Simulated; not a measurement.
**Run report: LaCoO3, single-point calculation (part 1 of 5)**

System: LaCoO3 (Pm-3m, 5 atoms in the cell).
Method: DFT LDA+U, scalar-relativistic, plane waves, PAW, Ueff = 3 eV on Co atom 2 d, spin-polarised.

The structure was built on a prototype by a generator; it need not be a known phase. It belongs to a series of runs on one base structure; here: ferromagnetic start, free, default search. Figures and captions count atoms from 1; the log counts them from 0 in places.

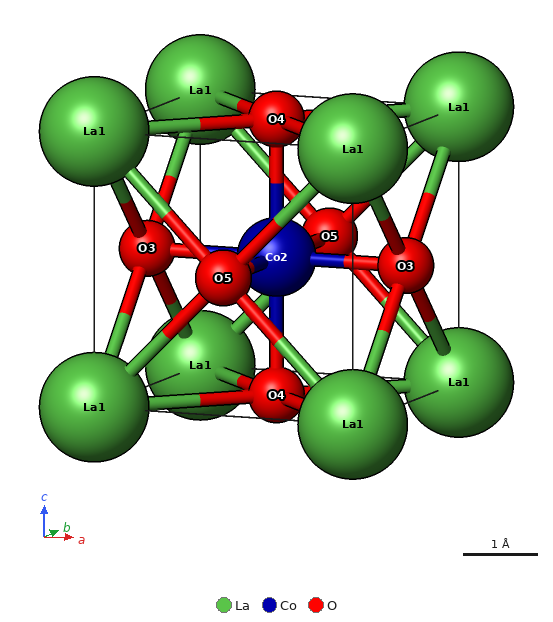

*The structure as given in the input (ball-and-stick view of the cell of the calculation, seen slightly off an axis; atoms are numbered from 1 in the order of the input).*

**The input**
```yaml
crystal:
  lattice:
    - [3.82000073, 0.0, 0.0]
    - [0.0, 3.82000073, 0.0]
    - [0.0, 0.0, 3.82000073]
  atoms:
    - { symbol: La, position: [0.0, 0.0, 0.0] }
    - { symbol: Co, position: [0.5, 0.5, 0.5], spin: 4.0 }
    - { symbol: O, position: [0.0, 0.5, 0.5] }
    - { symbol: O, position: [0.5, 0.5, 0.0] }
    - { symbol: O, position: [0.5, 0.0, 0.5] }
basis:
  ecutwfc: 420
  ecutrho_ratio: 4
kpoints:
  mp_grid: { grid: [5, 5, 5] }
hamiltonian:
  xc: lda
  hubbard: { sites: [{ site: 1, l: d, u_eff: 3.0 }] }
scf:
  occupations: { method: gaussian, width: 0.05 }
output:
  forces: true
  stress: true
  eigenvalues: true
  populations: true
  hubbard: { sites: [{ site: 1, l: d }] }
magnetization:
  spin_polarized: true
```

Hardware: 4 threads of Arm Neoverse V1, 24 GiB of memory available, shared host.

Command:
```bash
dft run input.yaml --threads 4 --pin off --max-ram 6144MiB --backend cpu --events-out ev --progress --plain --runs-dir out
```

**The program's output**
```
Warning: where an SCF of this run starts from atoms to list the orders of its open shells, Co (site 1, from 0) starts with 3.00 μB on its 3d shell, in the place of the 4.00 μB that the deck gives it: its open shells can hold no more by Hund's first rule. To start from spheres of the given moment, type scf.initial_density.shell_occupations: []
La: projections on atomic orbitals take those of the free atom [Kr 4d10] 4f0 5s2 5p6 5d1 6s2, of charge +0.00 (hamiltonian.pseudopotentials.projection_atoms); the dataset's partial waves leave at most 1.9e-5 of an orbital's norm unspanned inside its sphere
Co: projections on atomic orbitals take those of the free atom [Ne] 3s2 3p6 3d7 4s2, of charge +0.00 (hamiltonian.pseudopotentials.projection_atoms); the dataset's partial waves leave at most 1.4e-6 of an orbital's norm unspanned inside its sphere
O: projections on atomic orbitals take those of the free atom [He] 2s2 2p4, of charge +0.00 (hamiltonian.pseudopotentials.projection_atoms); the dataset's partial waves leave at most 1.9e-8 of an orbital's norm unspanned inside its sphere
Engine: dft, aarch64-unknown-linux-gnu
Pseudopotentials: kind: paw
Pseudopotential: La, paw, valence charge 11, recommended cutoff 420 eV (normal), La.paw
Pseudopotential: Co, paw, valence charge 17, recommended cutoff 420 eV (normal), Co.paw
Pseudopotential: O, paw, valence charge 6, recommended cutoff 420 eV (normal), O.paw
Functional definition: SPW92
  exchange = slater_x
  correlation = pw_c
Crystal: 5 atoms, lattice volume = 55.743 Å³
Basis set: ecut = 420 eV, 1045 PW (Γ)
Bands: 30, of which v1, the nominal top of the filled ones, is band 23 counted from 1 (22 counted from 0)
Symmetry: 48 space group operations
Space group: Pm-3m (ITA 221), of the structure as read, at distance tolerance 3.8e-5 Å
Magnetic group: BNS 221.92 (UNI 1594), of the structure as read, at distance tolerance 3.8e-5 Å
k-points: 10 of 125
Non-local potential: La, projectors of the file, l = 0: 3, l = 1: 2, l = 2: 2, l = 3: 3
Non-local potential: Co, projectors of the file, l = 0: 3, l = 1: 2, l = 2: 3, l = 3: 1
Non-local potential: O, projectors of the file, l = 0: 2, l = 1: 2, l = 2: 1
PAW form: soft (Blöchl's): semilocal exchange-correlation on the pseudo side does not see the compensation charge
PAW frozen core: La, regenerated for the run's functional, and the local potential with it (the file was generated under x = pbe(κ = 0.804, μ = 0.2195149727645171), c = pbe(β = 0.06672455060314922))
PAW frozen core: Co, regenerated for the run's functional, and the local potential with it (the file was generated under x = pbe(κ = 0.804, μ = 0.2195149727645171), c = pbe(β = 0.06672455060314922))
PAW frozen core: O, regenerated for the run's functional, and the local potential with it (the file was generated under x = pbe(κ = 0.804, μ = 0.2195149727645171), c = pbe(β = 0.06672455060314922))
PAW one-centre angular grid: La, 590 points (default); XC on 64 Gauss nodes
PAW one-centre angular grid: Co, 590 points (default); XC on 64 Gauss nodes
PAW one-centre angular grid: O, 110 points (default); XC on 64 Gauss nodes
Initial density: superposition of atomic densities (chi_scale 0.1, normalization cell, long waves kept (reshape's long-wave potential 0.00 eV rms))
Starting moments: Σ|m| = 4 μB on 1 of 5 sites
Initial wavefunctions: pseudopotential atomic-orbital guess
Functional: x = slater, c = lda
SCF iter   1: F=—  HF=-12806.504790 eV  |F-HF|=—  |Δ(HF+E_count)|=         —  Δρ=9.20e-2 (↑3.81e-2 ↓9.20e-2)  dr2=6.00e0  dr2_m=7.71e-1  M=2.400 μB ∫|m|=2.407 μB  β_m=0.30  ethr=3.10e-3  ⟨swp⟩=3.6  Hψ=2273  notcnv=0
preconditioner: auto → Kerker (q_TF=auto, 2.642 Å⁻¹)  [metal: Δε(μ)=0.040 eV  Ē_g=9.632 eV  σ=0.050 eV  W_gap=0.38  n_scr=18 (ndim 8)  ℏωp=29.8 eV  f_vac=0.000  D(μ)=6.84/eV (n_scr^D=92)]
spin=Collinear: Kerker preconditioning applied to the charge; magnetization (m = ρ↑ − ρ↓) channel mixes plain (no charge-response kernel on spin).
SCF iter   2: F=—  HF=-12806.083909 eV  |F-HF|=—  |Δ(HF+E_count)|=   4.21e-1  Δρ=2.92e-2 (↑1.97e-2 ↓2.92e-2)  dr2=5.96e-1  dr2_m=4.33e-2  M=2.791 μB ∫|m|=2.815 μB  β_m=0.30  ethr=3.10e-3  ⟨swp⟩=2.4  Hψ=1277  notcnv=0  defer=26
SCF iter   3: F=—  HF=-12806.195325 eV  |F-HF|=—  |Δ(HF+E_count)|=   1.11e-1  Δρ=2.35e-2 (↑2.12e-2 ↓2.35e-2)  dr2=2.36e-1  dr2_m=1.42e-1  M=2.434 μB ∫|m|=2.487 μB  β_m=0.30  ethr=1.30e-3  ⟨swp⟩=2.4  Hψ=1006  notcnv=0  defer=32
SCF iter   4: F=—  HF=-12806.318404 eV  |F-HF|=—  |Δ(HF+E_count)|=   1.23e-1  Δρ=1.66e-2 (↑1.66e-2 ↓1.13e-2)  dr2=6.03e-2  dr2_m=7.79e-2  M=2.407 μB ∫|m|=2.471 μB  β_m=0.30  ethr=5.13e-4  ⟨swp⟩=3.0  Hψ=1039  notcnv=0  defer=32
SCF iter   5: F=—  HF=-12806.383855 eV  |F-HF|=—  |Δ(HF+E_count)|=   6.55e-2  Δρ=1.08e-2 (↑1.08e-2 ↓9.98e-3)  dr2=4.98e-3  dr2_m=5.33e-2  M=2.400 μB ∫|m|=2.459 μB  β_m=0.30  ethr=1.31e-4  ⟨swp⟩=3.0  Hψ=1231  notcnv=0  defer=34
SCF iter   6: F=—  HF=-12806.422343 eV  |F-HF|=—  |Δ(HF+E_count)|=   3.85e-2  Δρ=9.16e-3 (↑7.96e-3 ↓9.16e-3)  dr2=1.58e-3  dr2_m=3.67e-2  M=2.400 μB ∫|m|=2.455 μB  β_m=0.30  ethr=1.08e-5  ⟨swp⟩=2.1  Hψ=1004  notcnv=0  defer=35
SCF iter   7: F=—  HF=-12806.444994 eV  |F-HF|=—  |Δ(HF+E_count)|=   2.27e-2  Δρ=6.76e-3 (↑6.75e-3 ↓6.76e-3)  dr2=2.54e-4  dr2_m=2.32e-2  M=2.400 μB ∫|m|=2.453 μB  β_m=0.30  ethr=3.43e-6  ⟨swp⟩=2.1  Hψ=1136  notcnv=0  defer=35
Mixer restart at iter 7: flushing history
spin-set hold released at iteration 7 (site moments contracting): the magnetisation degrees of freedom join the quasi-Newton model from the next iteration; the mixer history was flushed
SCF iter   8: F=—  HF=-12809.536089 eV  |F-HF|=—  |Δ(HF+E_count)|=         —  Δρ=1.57e-1 (↑1.57e-1 ↓1.42e-1)  dr2=2.16e-1  dr2_m=1.12e1  M=0.000 μB ∫|m|=0.285 μB  β_m=1.00  ethr=5.51e-7  ⟨swp⟩=2.0  Hψ=1027  notcnv=0  defer=35
Mixer restart at iter 8: flushing history
SCF iter   9: F=—  HF=-12807.008569 eV  |F-HF|=—  |Δ(HF+E_count)|=    2.53e0  Δρ=2.79e-2 (↑2.60e-2 ↓2.79e-2)  dr2=1.02e0  dr2_m=3.23e-3  M=0.165 μB ∫|m|=0.207 μB  β_m=0.30  ethr=1.09e-4  ⟨swp⟩=3.2  Hψ=1503  notcnv=0  defer=37
SCF iter  10: F=—  HF=-12806.900021 eV  |F-HF|=—  |Δ(HF+E_count)|=   1.09e-1  Δρ=1.50e-2 (↑1.50e-2 ↓5.80e-3)  dr2=5.57e-2  dr2_m=4.29e-2  M=0.000 μB ∫|m|=0.084 μB  β_m=0.27  ethr=1.09e-4  ⟨swp⟩=3.0  Hψ=1360  notcnv=0  defer=45
SCF iter  11: F=—  HF=-12806.892688 eV  |F-HF|=—  |Δ(HF+E_count)|=   7.33e-3  Δρ=7.87e-3 (↑7.87e-3 ↓7.55e-3)  dr2=2.32e-3  dr2_m=2.87e-2  M=0.000 μB ∫|m|=0.075 μB  β_m=0.20  ethr=1.09e-4  ⟨swp⟩=2.2  Hψ=867  notcnv=0  defer=45
SCF iter  12: F=—  HF=-12806.895182 eV  |F-HF|=—  |Δ(HF+E_count)|=   2.49e-3  Δρ=5.52e-3 (↑4.63e-3 ↓5.52e-3)  dr2=1.31e-3  dr2_m=1.25e-2  M=0.000 μB ∫|m|=0.053 μB  β_m=0.59  ethr=5.05e-6  ⟨swp⟩=1.8  Hψ=892  notcnv=0  defer=45
SCF iter  13: F=—  HF=-12806.897187 eV  |F-HF|=—  |Δ(HF+E_count)|=   2.01e-3  Δρ=1.38e-3 (↑1.38e-3 ↓9.01e-4)  dr2=3.33e-4  dr2_m=5.53e-4  M=-0.000 μB ∫|m|=0.007 μB  β_m=0.80  ethr=2.84e-6  ⟨swp⟩=2.0  Hψ=1053  notcnv=0  defer=45
SCF iter  14: F=—  HF=-12806.897306 eV  |F-HF|=—  |Δ(HF+E_count)|=   1.19e-4  Δρ=5.07e-4 (↑5.07e-4 ↓3.16e-4)  dr2=1.50e-4  dr2_m=3.92e-5  M=-0.000 μB ∫|m|=0.003 μB  β_m=0.90  ethr=7.24e-7  ⟨swp⟩=1.9  Hψ=792  notcnv=0  defer=45
SCF iter  15: F=—  HF=-12806.897298 eV  |F-HF|=—  |Δ(HF+E_count)|=   7.55e-6  Δρ=1.12e-4 (↑6.82e-5 ↓1.12e-4)  dr2=1.13e-6  dr2_m=3.77e-6  M=-0.000 μB ∫|m|=0.001 μB  β_m=0.93  ethr=3.27e-7  ⟨swp⟩=2.1  Hψ=805  notcnv=0  defer=45
SCF iter  16: F=—  HF=-12806.897299 eV  |F-HF|=—  |Δ(HF+E_count)|=   7.41e-7  Δρ=3.40e-5 (↑3.40e-5 ↓1.91e-5)  dr2=9.26e-7  dr2_m=4.92e-8  M=0.000 μB ∫|m|=0.000 μB  β_m=0.96  ethr=2.46e-9  ⟨swp⟩=2.1  Hψ=994  notcnv=0  defer=45
SCF iter  17: F=—  HF=-12806.897299 eV  |F-HF|=—  |Δ(HF+E_count)|=   5.25e-8  Δρ=2.06e-5 (↑2.06e-5 ↓7.55e-6)  dr2=2.58e-7  dr2_m=2.74e-8  M=0.000 μB ∫|m|=0.000 μB  β_m=0.88  ethr=2.01e-9  ⟨swp⟩=2.3  Hψ=816  notcnv=0  defer=45
iter 18 did not close the SCF: its close was put off for a magnetic moment that had not settled (scf_convergence_deferred on its scf_iter line)
SCF iter  18: F=-12806.897299 eV  HF=-12806.897299 eV  |F-HF|=3.42e-10  |Δ(HF+E_count)|=   3.82e-8  Δρ=2.53e-6 (↑7.90e-7 ↓2.53e-6)  dr2=1.96e-9  dr2_m=1.02e-9  M=0.000 μB ∫|m|=0.000 μB  β_m=0.94  ethr=2.17e-10  ⟨swp⟩=10.2  Hψ=2631  notcnv=0
SCF iter  19: F=-12806.897299 eV  HF=-12806.897299 eV  |F-HF|=1.47e-10  |Δ(HF+E_count)|=  8.68e-10  Δρ=3.90e-7 (↑1.84e-7 ↓3.90e-7)  dr2=1.95e-10  dr2_m=8.21e-12  M=0.000 μB ∫|m|=0.000 μB  ethr=4.26e-12  ⟨swp⟩=1.1  Hψ=1564  notcnv=0
SCF 1 converged in 19 iterations: F = -12806.897299 eV  dr2 = 1.95e-10
  greatest PAW one-centre occupation: 1.001 electrons in one spin orbital (limit 2), on the Co atom at site 1 (counted from 0), in its partial waves of l = 1
Symmetry: 12 space group operations
k-points: 19 of 125
Initial density: read from a saved state, or passed on in memory by an earlier SCF of this step, an earlier step, the calling program or the single point that the run made first
Starting moments: Σ|m| = 4 μB on 1 of 5 sites; this step starts from the density that it was given
Initial wavefunctions: those read from a saved state, or passed on in memory by an earlier step or the calling program
iter 1 solved again at ethr=1.00e-12 eV; its pass at ethr=2.17e-6 eV (dr2=1.95e-10 eV) is discarded
SCF iter   1: F=—  HF=-12806.897299 eV  |F-HF|=—  |Δ(HF+E_count)|=         —  Δρ=3.92e-7 (↑1.79e-7 ↓3.92e-7)  dr2=1.94e-10  dr2_m=8.61e-12  M=0.000 μB ∫|m|=0.000 μB  ethr=1.00e-12  ⟨swp⟩=1.0  Hψ=6721  notcnv=0
preconditioner: auto → Resta (q_TF=auto, 2.642 Å⁻¹)  ε∞=7.7  [insulator: Δε(μ)=0.347 eV  Ē_g=11.830 eV  σ=0.050 eV  W_gap=1.00  n_scr=18 (ndim 8)  ℏωp=30.7 eV  f_vac=0.000  D(μ)=0.00/eV (n_scr^D=0)  ε∞_Penn≈7.7]
spin=Collinear: Resta preconditioning applied to the charge; magnetization (m = ρ↑ − ρ↓) channel mixes plain (no charge-response kernel on spin).
SCF iter   2: F=—  HF=-12806.897289 eV  |F-HF|=—  |Δ(HF+E_count)|=   1.00e-5  Δρ=4.25e-5 (↑4.25e-5 ↓1.79e-5)  dr2=2.69e-7  dr2_m=4.11e-7  M=0.000 μB ∫|m|=0.010 μB  ethr=2.17e-6  ⟨swp⟩=1.0  Hψ=4607  notcnv=0
SCF iter   3: F=—  HF=-12806.897299 eV  |F-HF|=—  |Δ(HF+E_count)|=   1.00e-5  Δρ=6.62e-6 (↑6.62e-6 ↓5.60e-6)  dr2=5.12e-8  dr2_m=3.48e-10  M=-0.000 μB ∫|m|=0.000 μB  ethr=2.17e-10  ⟨swp⟩=1.5  Hψ=2516  notcnv=0
SCF iter   4: F=—  HF=-12806.897299 eV  |F-HF|=—  |Δ(HF+E_count)|=   7.01e-9  Δρ=5.77e-7 (↑5.77e-7 ↓4.20e-7)  dr2=2.36e-10  dr2_m=4.99e-11  M=-0.000 μB ∫|m|=0.000 μB  ethr=1.41e-10  ⟨swp⟩=1.0  Hψ=2432  notcnv=0
SCF iter   5: F=-12806.897299 eV  HF=-12806.897299 eV  |F-HF|=1.82e-12  |Δ(HF+E_count)|=  8.86e-10  Δρ=6.06e-8 (↑6.06e-8 ↓4.81e-8)  dr2=4.79e-12  dr2_m=4.92e-14  M=0.000 μB ∫|m|=0.000 μB  ethr=1.00e-12  ⟨swp⟩=1.4  Hψ=2454  notcnv=0
an SCF along what the orbitals of the run's state read of its open shells (or to have them read: on a GPU, or by another smearing), with 36 of the crystal's symmetry operations given up (19 k-points in place of 10), reached no lower state that the run goes on to. This is no proof of a minimum
Starting moments: Σ|m| = 3.87 μB on 2 of 5 sites
```

Run time: the run behind this (5 atoms in its input) took 60 s of wall time on 4 threads of Arm Neoverse V1. The machine was shared with other jobs. The program was a development build.
